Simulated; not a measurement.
Run report: Bi2TeSe2, band-structure calculation (part 2 of 2)

Bi2TeSe2 (R-3m, 5 atoms in the cell); DFT, HSE06, plane waves, PAW, no spin polarisation; cutoff 420 eV, 4×4×4 k-mesh, fixed occupations. The structure was built on a prototype by a generator; it need not be a known phase. The geometry comes from this level: r2scan-rvv10.

Geometry of the input (Å; fractional positions):
```
2.1170  1.2222  9.9305
-2.1170  1.2222  9.9305
0.0000  -2.4445  9.9305
Bi 0.4044  0.4044  0.4044
Bi 0.5956  0.5956  0.5956
Se 0.2117  0.2117  0.2117
Se 0.7883  0.7883  0.7883
Te 0.0000  0.0000  0.0000
```

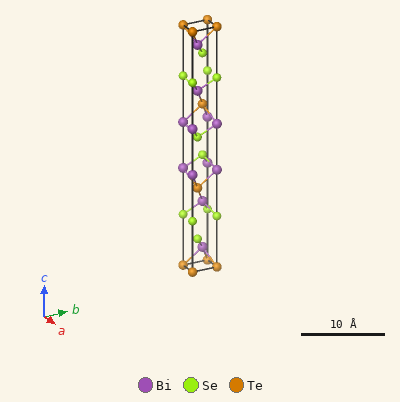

Fig. 1: The structure (ball-and-stick view of the cell 3 times as large as that of the calculation, set on its symmetry axes, seen slightly off an axis).

Log, continued
```
SCF iter   1: F=—  HF=-42727.462426 eV  |F-HF|=—  |Δ(HF+E_count)|=         —  Δρ=4.65e-3  dr2=4.81e-2  ethr=1.75e-8  ⟨swp⟩=10.5  Hψ=3803  notcnv=0
preconditioner: auto → none  [insulator: Δε(μ)=1.195 eV  Ē_g=9.172 eV  n_scr=42 (ndim 8)  ℏωp=15.8 eV  f_vac=0.037]
SCF iter   2: F=—  HF=-42727.454689 eV  |F-HF|=—  |Δ(HF+E_count)|=   7.74e-3  Δρ=3.40e-3  dr2=8.48e-2  ethr=1.75e-8  ⟨swp⟩=7.8  Hψ=3164  notcnv=0
SCF iter   3: F=—  HF=-42727.450048 eV  |F-HF|=—  |Δ(HF+E_count)|=   4.64e-3  Δρ=2.15e-3  dr2=5.42e-2  ethr=1.75e-8  ⟨swp⟩=7.9  Hψ=3160  notcnv=0
SCF iter   4: F=—  HF=-42727.443672 eV  |F-HF|=—  |Δ(HF+E_count)|=   6.38e-3  Δρ=1.03e-3  dr2=8.78e-3  ethr=1.75e-8  ⟨swp⟩=6.4  Hψ=2612  notcnv=0
SCF iter   5: F=—  HF=-42727.459299 eV  |F-HF|=—  |Δ(HF+E_count)|=   1.56e-2  Δρ=9.76e-4  dr2=2.99e-3  ethr=1.75e-8  ⟨swp⟩=6.0  Hψ=2691  notcnv=0
SCF iter   6: F=—  HF=-42727.458711 eV  |F-HF|=—  |Δ(HF+E_count)|=   5.88e-4  Δρ=3.00e-4  dr2=2.73e-4  ethr=1.75e-8  ⟨swp⟩=5.0  Hψ=2179  notcnv=0
SCF iter   7: F=—  HF=-42727.459184 eV  |F-HF|=—  |Δ(HF+E_count)|=   4.73e-4  Δρ=1.64e-4  dr2=1.84e-4  ethr=1.75e-8  ⟨swp⟩=5.0  Hψ=1931  notcnv=0
SCF iter   8: F=—  HF=-42727.459156 eV  |F-HF|=—  |Δ(HF+E_count)|=   2.76e-5  Δρ=2.99e-5  dr2=7.87e-6  ethr=1.75e-8  ⟨swp⟩=4.0  Hψ=1659  notcnv=0
SCF iter   9: F=—  HF=-42727.459179 eV  |F-HF|=—  |Δ(HF+E_count)|=   2.27e-5  Δρ=4.15e-5  dr2=1.72e-5  ethr=4.45e-9  ⟨swp⟩=4.2  Hψ=1643  notcnv=0
SCF iter  10: F=-42727.459176 eV  HF=-42727.459177 eV  |F-HF|=7.34e-8  |Δ(HF+E_count)|=   2.44e-6  Δρ=3.78e-6  dr2=4.98e-7  ethr=4.45e-9  ⟨swp⟩=4.0  Hψ=1420  notcnv=0
SCF 2 stopped early in 10 iterations: F = -42727.459176 eV  dr2 = 4.98e-7
  Residual-converged pass: ⟨swp⟩=4.0  Hψ=1796  notcnv=0  max |occ|·‖R‖ = 6.6e-6 eV (tolerance 6.7e-6 eV)  dr2=4.94e-7  dr2_onsite=1.44e-9  max |Δocc| = 0.0e0
hybrid outer 1: dexx = +1.904e-2 eV, tail = 1.56e-4 eV
Exchange kernel: α = 0.2500, screened, ω = 0.2079 Å⁻¹, Wigner–Seitz truncation, v(0) = 1039.7978 eV·Å³, q-mesh 4×4×4, nearest image of the exchange supercell L = 16.94 Å, pair-density grid 25×72×25, without the augmentation charges, whose exchange is taken in its separable form by FFT convolution over the k-point mesh (the finest that the files' search goes to), smooth part of the exact exchange by density-matrix convolution
Frozen-core exchange: fock
SCF iter   1: F=—  HF=-42727.459124 eV  |F-HF|=—  |Δ(HF+E_count)|=         —  Δρ=4.66e-5  dr2=5.83e-6  ethr=1.00e-6  ⟨swp⟩=2.1  Hψ=1262  notcnv=0
preconditioner: auto → none  [insulator: Δε(μ)=1.183 eV  Ē_g=9.162 eV  n_scr=42 (ndim 8)  ℏωp=15.8 eV  f_vac=0.037]
SCF iter   2: F=—  HF=-42727.459125 eV  |F-HF|=—  |Δ(HF+E_count)|=   1.82e-6  Δρ=2.09e-5  dr2=4.55e-7  ethr=5.25e-9  ⟨swp⟩=4.0  Hψ=2112  notcnv=0
SCF iter   3: F=—  HF=-42727.459127 eV  |F-HF|=—  |Δ(HF+E_count)|=   1.22e-6  Δρ=1.34e-5  dr2=2.98e-7  ethr=3.66e-10  ⟨swp⟩=4.2  Hψ=1856  notcnv=0
SCF iter   4: F=—  HF=-42727.459127 eV  |F-HF|=—  |Δ(HF+E_count)|=   4.60e-8  Δρ=3.02e-6  dr2=1.24e-8  ethr=3.57e-10  ⟨swp⟩=2.4  Hψ=1272  notcnv=0
SCF iter   5: F=—  HF=-42727.459127 eV  |F-HF|=—  |Δ(HF+E_count)|=   3.22e-8  Δρ=1.04e-6  dr2=3.10e-9  ethr=1.05e-11  ⟨swp⟩=4.8  Hψ=1758  notcnv=0  defer=1
SCF iter   6: F=-42727.459127 eV  HF=-42727.459127 eV  |F-HF|=1.09e-10  |Δ(HF+E_count)|=   1.23e-9  Δρ=3.17e-7  dr2=2.32e-10  ethr=3.54e-12  ⟨swp⟩=3.0  Hψ=1535  notcnv=0
SCF 3 converged in 6 iterations: F = -42727.459127 eV  dr2 = 2.32e-10
  Residual-converged pass: ⟨swp⟩=3.0  Hψ=1460  notcnv=0  max |occ|·‖R‖ = 6.6e-7 eV (tolerance 7.0e-7 eV)  dr2=2.32e-10  dr2_onsite=2.21e-10  max |Δocc| = 0.0e0
hybrid outer 2: dexx = +1.436e-6 eV, tail = 4.49e-8 eV, Δε = 2.22e-3 eV (about 6.96e-5 eV left of the loop's levels), ΔF = 9.23e-3 eV/Å (tail 1.36e-3)
Exchange kernel: α = 0.2500, screened, ω = 0.2079 Å⁻¹, Wigner–Seitz truncation, v(0) = 1039.7978 eV·Å³, q-mesh 4×4×4, nearest image of the exchange supercell L = 16.94 Å, pair-density grid 25×72×25, without the augmentation charges, whose exchange is taken in its separable form by FFT convolution over the k-point mesh (the finest that the files' search goes to), smooth part of the exact exchange by density-matrix convolution
Frozen-core exchange: fock
SCF iter   1: F=—  HF=-42727.459127 eV  |F-HF|=—  |Δ(HF+E_count)|=         —  Δρ=1.30e-6  dr2=2.63e-9  ethr=2.88e-10  ⟨swp⟩=3.0  Hψ=1282  notcnv=0
preconditioner: auto → none  [insulator: Δε(μ)=1.184 eV  Ē_g=9.162 eV  n_scr=42 (ndim 8)  ℏωp=15.8 eV  f_vac=0.037]
SCF iter   2: F=-42727.459127 eV  HF=-42727.459127 eV  |F-HF|=2.18e-11  |Δ(HF+E_count)|=    0.00e0  Δρ=2.31e-7  dr2=1.47e-10  ethr=3.15e-12  ⟨swp⟩=4.0  Hψ=2006  notcnv=0
SCF 4 converged in 2 iterations: F = -42727.459127 eV  dr2 = 1.47e-10
  Residual-converged pass: ⟨swp⟩=2.2  Hψ=1186  notcnv=0  max |occ|·‖R‖ = 1.3e-6 eV (tolerance 1.3e-6 eV)  dr2=1.47e-10  dr2_onsite=2.12e-11  max |Δocc| = 0.0e0
hybrid outer 3: dexx = +6.542e-10 eV, tail = 3.49e-10 eV, Δε = 5.78e-5 eV (about 9.49e-6 eV left of the loop's levels), ΔF = 1.89e-4 eV/Å (tail 1.42e-4)
the search or the solves at the SCF's close seem to have found levels that the self-consistency loop had missed (the run counts 1). By its estimate they hold under 1e-12 electrons; where the run keeps them, the occupations were computed again with them
NSCF: frozen V_eff on 8 k-points
hybrid SCF converged: 3 outer / 18 inner (+6 warm-up), last move |dexx| = 6.54e-10 eV, tail = 3.49e-10 eV
Stability not checked: this state was not tested for a lower state beside it, because the functional holds exact exchange (a hybrid, or Hartree-Fock), whose exchange loop this test does not read (fock_operator; see scf.lower_state_search)
Free energy (F): -42727.459127 eV
Frozen-core exchange: fock
Harris-Foulkes:  -42727.459127 eV  (|F-HF|=2.18e-11)
Internal energy: -42727.459127 eV  (E = F + TS)
E sigma→0 (E₀):  -42727.459127 eV
Fermi energy:    8.271692 eV
--- Per-component energies (eV) ---
  E_band       = -1431.263361
  E_kinetic    = 1013.827874
  E_local      = -9322.539806  (includes V_loc(G=0)·N_el)
  E_nonlocal   = -376.682312
  E_hartree    = 4271.698440
  E_xc         = -510.976076
  E_vxc        = -471.641174  (∫ρ·V_xc dr)
  E_exx        = -251.103638  (= α·E_x^exact, valence–valence)
  E_paw        = -29697.542394  (= ΣΔE_a)
  E_vpaw       = -315.415032  (= ΣTr[D̂ρ^β])
  E_aug_tail   = -0.002191  (compensation charges beyond the density's cutoff)
  E_ewald      = -7852.119259
  E_core_change = -2.019766  (= ΣΔE_core)
  E_smearing   = -0.000000  (= −TS)
  E_closure    = -0.000000  (closes the sum)
  Σ components = -42727.459127   (vs F -42727.459127, Δ=7.28e-12)
--- Forces (eV/Å), atoms counted from 1 ---
  atom   1  Bi     0.00000000     0.00000000    -0.00133363
  atom   2  Bi     0.00000000    -0.00000000     0.00133363
  atom   3  Se     0.00000000    -0.00000000     0.18886612
  atom   4  Se     0.00000000     0.00000000    -0.18886612
  atom   5  Te     0.00000000     0.00000000    -0.00000000
  max |Σ_I F_I| component: 6.73e-29 eV/Å
--- Stress (GPa, compression-positive) ---
       -0.028203       0.000000       0.000000
        0.000000      -0.028203      -0.000000
        0.000000      -0.000000       0.033152
  P = ⅓ Tr σ = -0.0078 GPa (-0.078 kbar)
--- Band table (eV; the first three rows and the last of 13) ---
  k-point 0: bands = ["-42.8388", "-42.8388", "-42.8387", "-42.8387", "-42.8190", "-42.8190", "-42.8186", "-42.8186", "-42.8102", "-42.8101", "-30.2701", "-30.2568", "-30.2568", "-30.1974", "-30.1974", "-16.7573", "-16.7573", "-16.7551", "-16.7551", "-16.7374", "-16.7358", "-16.7286", "-16.7286", "-16.7278", "-16.7278", "-6.9871", "-6.4991", "-4.4768", "-1.9347", "-0.4485", "6.1801", "6.1897", "6.2296", "6.2296", "6.3807", "6.3807", "7.6579", "7.6579", "8.2717", "9.4554", "10.1183", "10.1183", "11.1664", "11.4990"]
  k-point 1: bands = ["-42.8388", "-42.8387", "-42.8387", "-42.8386", "-42.8191", "-42.8190", "-42.8187", "-42.8186", "-42.8101", "-42.8100", "-30.2696", "-30.2571", "-30.2569", "-30.1973", "-30.1963", "-16.7673", "-16.7647", "-16.7521", "-16.7497", "-16.7345", "-16.7327", "-16.7284", "-16.7264", "-16.7244", "-16.7235", "-6.4218", "-6.0157", "-4.0963", "-2.3675", "-1.1952", "4.0525", "4.4981", "5.1923", "5.3633", "5.7452", "6.5835", "7.2680", "7.4559", "7.8714", "10.1052", "10.5537", "10.9033", "11.8490", "12.1168"]
  k-point 2: bands = ["-42.8388", "-42.8387", "-42.8387", "-42.8385", "-42.8191", "-42.8190", "-42.8187", "-42.8185", "-42.8101", "-42.8100", "-30.2691", "-30.2575", "-30.2570", "-30.1972", "-30.1952", "-16.7776", "-16.7748", "-16.7503", "-16.7471", "-16.7375", "-16.7356", "-16.7212", "-16.7191", "-16.7169", "-16.7163", "-5.4394", "-5.3337", "-3.7768", "-3.1782", "-2.2705", "2.6737", "4.6502", "4.7039", "4.9388", "5.0298", "5.3225", "6.2378", "7.3485", "7.7911", "9.7071", "10.7123", "11.8272", "12.0223", "12.7163"]
  k-point 12: bands = ["-42.8388", "-42.8388", "-42.8387", "-42.8387", "-42.8190", "-42.8190", "-42.8186", "-42.8186", "-42.8102", "-42.8101", "-30.2701", "-30.2568", "-30.2568", "-30.1974", "-30.1974", "-16.7572", "-16.7572", "-16.7551", "-16.7551", "-16.7372", "-16.7360", "-16.7287", "-16.7287", "-16.7277", "-16.7277", "-6.8134", "-6.7424", "-4.2521", "-2.3252", "-0.1512", "5.6105", "6.1945", "6.1945", "6.4421", "6.4421", "6.7919", "7.5879", "7.5879", "8.0953", "9.5929", "10.4060", "10.4060", "11.0693", "11.1790"]
```

File bands.tsv
```
# k_distance	band_0	band_1	band_2	band_3	band_4	band_5	band_6	band_7	band_8	band_9	band_10	band_11	band_12	band_13	band_14	band_15	band_16	band_17	band_18	band_19	band_20	band_21	band_22	band_23	band_24	band_25	band_26	band_27	band_28	band_29	band_30	band_31	band_32	band_33	band_34	band_35	band_36	band_37	band_38	band_39	band_40	band_41	band_42	band_43
# fermi_ev = 8.271692
# lock_threshold_ev = 1e-6
# [0, 0, 0] at k_distance = 0.000000
# [0.5, 0.5, 0.5] at k_distance = 0.316358
# [0.823234357, 0.176765643, 0.5] at k_distance = 1.275717
# [0.5, -0.176765643, 0.176765643] at k_distance = 1.492918
# [0.5, 0, 0] at k_distance = 2.017558
# [0.3383828215, -0.3383828215, 0] at k_distance = 2.530835
# [0.6616171785, 0, 0.3383828215] at k_distance = 2.743332
# [0.5, 0, 0.5] at k_distance = 3.223011
# levels_relative_to = fermi_ev
# free_energy_ev = -42727.459127
# largest_residual_norms_ev = 8.745e-5 9.201e-5 8.461e-5 9.617e-5 7.513e-5 8.734e-5 8.964e-5 9.255e-5 1.080e-4 9.218e-5 6.137e-5 7.887e-5 8.829e-5 5.849e-5 6.950e-5 1.147e-4 1.184e-4 1.109e-4 1.307e-4 1.248e-4 1.314e-4 1.402e-4 1.453e-4 1.647e-4 1.702e-4 2.806e-4 2.691e-4 3.728e-4 3.760e-4 2.765e-4 6.254e-4 6.558e-4 6.389e-4 8.664e-4 9.317e-4 8.053e-4 8.637e-4 9.020e-4 1.101e-3 8.620e-4 9.296e-4 1.319e-3 1.176e-3 1.351e-3
0.000000	-51.110445	-51.110445	-51.110375	-51.110375	-51.090741	-51.090741	-51.090299	-51.090299	-51.081865	-51.081756	-38.541778	-38.528480	-38.528480	-38.469069	-38.469069	-25.028960	-25.028960	-25.026756	-25.026756	-25.009109	-25.007480	-25.000328	-25.000328	-24.999470	-24.999470	-15.258821	-14.770809	-12.748521	-10.206433	-8.720193	-2.091630	-2.081995	-2.042100	-2.042100	-1.890972	-1.890972	-0.613786	-0.613786	0.000000	1.183703	1.846563	1.846563	2.894722	3.227288
0.316358	-51.110444	-51.110444	-51.110374	-51.110374	-51.090741	-51.090741	-51.090298	-51.090298	-51.081864	-51.081756	-38.541777	-38.528476	-38.528476	-38.469068	-38.469068	-25.028940	-25.028940	-25.026763	-25.026763	-25.008916	-25.007667	-25.000365	-25.000365	-24.999437	-24.999437	-15.085106	-15.014137	-12.523818	-10.596849	-8.422872	-2.661216	-2.077228	-2.077228	-1.829633	-1.829633	-1.479815	-0.683766	-0.683766	-0.176367	1.321235	2.134305	2.134305	2.797605	2.907304
1.275717	-51.110473	-51.110325	-51.110317	-51.110281	-51.090846	-51.090558	-51.090537	-51.090197	-51.081720	-51.081716	-38.540652	-38.528997	-38.528954	-38.467833	-38.467670	-25.039529	-25.039402	-25.031226	-25.026574	-24.997740	-24.997536	-24.995973	-24.995926	-24.994211	-24.993633	-13.412419	-13.392545	-11.604152	-11.601039	-11.251734	-5.139338	-4.464353	-4.409890	-4.164722	-3.417006	-2.795807	-1.670310	-0.922561	-0.600545	2.337356	2.648118	3.264032	4.704148	5.369810
1.492918	-51.110473	-51.110325	-51.110317	-51.110281	-51.090846	-51.090558	-51.090537	-51.090197	-51.081720	-51.081716	-38.540652	-38.528997	-38.528954	-38.467833	-38.467670	-25.039529	-25.039402	-25.031226	-25.026574	-24.997740	-24.997536	-24.995973	-24.995926	-24.994211	-24.993633	-13.412419	-13.392545	-11.604152	-11.601039	-11.251734	-5.139338	-4.464353	-4.409890	-4.164722	-3.417006	-2.795807	-1.670310	-0.922561	-0.600545	2.337356	2.648118	3.264032	4.704148	5.369810
2.017558	-51.110455	-51.110384	-51.110346	-51.110233	-51.090805	-51.090693	-51.090408	-51.090224	-51.081745	-51.081708	-38.540777	-38.529160	-38.528684	-38.468884	-38.466885	-25.049335	-25.046490	-25.021978	-25.018807	-25.009166	-25.007275	-24.992938	-24.990768	-24.988548	-24.987998	-13.711109	-13.605412	-12.048494	-11.449873	-10.542184	-5.597969	-3.621521	-3.567796	-3.332912	-3.241889	-2.949208	-2.033924	-0.923229	-0.480542	1.435433	2.440598	3.555543	3.750599	4.444594
2.530835	-51.110473	-51.110323	-51.110319	-51.110281	-51.090846	-51.090551	-51.090543	-51.090197	-51.081719	-51.081717	-38.540652	-38.528985	-38.528964	-38.467790	-38.467707	-25.039441	-25.039364	-25.031314	-25.026627	-24.997588	-24.997188	-24.996266	-24.995877	-24.994074	-24.993986	-13.405174	-13.393666	-11.610797	-11.585679	-11.265841	-5.155775	-4.519262	-4.365858	-4.179443	-3.121118	-3.076287	-1.582007	-1.056260	-0.583473	2.313178	2.916319	3.075639	4.931285	5.056487
2.743332	-51.110473	-51.110323	-51.110319	-51.110281	-51.090846	-51.090551	-51.090543	-51.090197	-51.081719	-51.081717	-38.540652	-38.528985	-38.528964	-38.467790	-38.467707	-25.039441	-25.039364	-25.031314	-25.026627	-24.997588	-24.997188	-24.996266	-24.995877	-24.994074	-24.993986	-13.405174	-13.393666	-11.610797	-11.585679	-11.265841	-5.155775	-4.519262	-4.365858	-4.179443	-3.121118	-3.076287	-1.582007	-1.056260	-0.583473	2.313178	2.916319	3.075639	4.931285	5.056487
3.223011	-51.110454	-51.110385	-51.110349	-51.110234	-51.090805	-51.090694	-51.090411	-51.090227	-51.081746	-51.081711	-38.540788	-38.529166	-38.528691	-38.468889	-38.466888	-25.049188	-25.046636	-25.022039	-25.018765	-25.009166	-25.007306	-24.992764	-24.990942	-24.988552	-24.987997	-13.728286	-13.582943	-12.023366	-11.533776	-10.479032	-5.250832	-4.480231	-3.936470	-3.590770	-2.832364	-1.802606	-1.696363	-1.223046	-1.004823	1.924910	2.317902	3.044917	3.768563	4.282028
```

File rho_z.tsv
```
# z_ang	rho[e/angstrom^3]
# format = dft-planar-average/11
# lattice	2.116977304	1.222237416	9.930503465
# lattice	-2.116977304	1.222237416	9.930503465
# lattice	0.000000000	-2.444474832	9.930503464
# sites	5
# site	83	0.000000000	-0.000000000	12.047838826
# site	83	0.000000000	-0.000000000	17.743671567
# site	34	0.000000000	-0.000000000	6.307495084
# site	34	0.000000000	-0.000000000	23.484015309
# site	52	0.000000000	0.000000000	0.000000000
0.000000	4.911058e-1
0.340898	4.806776e-1
0.681796	4.592756e-1
1.022694	4.536995e-1
1.363592	4.899965e-1
1.704490	5.640469e-1
2.045389	6.298334e-1
2.386287	6.349154e-1
2.727185	5.778309e-1
3.068083	5.064244e-1
3.408981	4.604290e-1
3.749879	4.458406e-1
4.090777	4.522271e-1
4.431675	4.669692e-1
4.772573	4.794159e-1
5.113471	4.839756e-1
5.454369	4.794159e-1
5.795268	4.669692e-1
6.136166	4.522271e-1
6.477064	4.458406e-1
6.817962	4.604290e-1
7.158860	5.064244e-1
7.499758	5.778309e-1
7.840656	6.349154e-1
8.181554	6.298334e-1
8.522452	5.640469e-1
8.863350	4.899965e-1
9.204248	4.536995e-1
9.545146	4.592756e-1
9.886045	4.806776e-1
```

Key numbers

| quantity | value |
| --- | --- |
| outcome | converged |
| space group (tolerance 0.01 Å) | R-3m (166) |
| electrons treated | 78 |
| free energy | −42727.4591 eV |
| Fermi energy | 8.272 eV |
| gap on the k-point mesh | 1.18 eV |
| pressure | −0.01 GPa |
| largest force (length of the vector) | 0.189 eV/Å |
| hardware | 4 threads of Arm Neoverse N1, 24 GiB of memory available, shared host |
| wall time | 4.5 min (CPU time 17 min) |
| peak memory | 3.4 GiB |

Notes

Warnings of the run: the exchange loop's threshold is looser than advised for the stress; the SCF threshold is looser than advised for the printed stress. Spin–orbit coupling is left out, which matters for Bi.
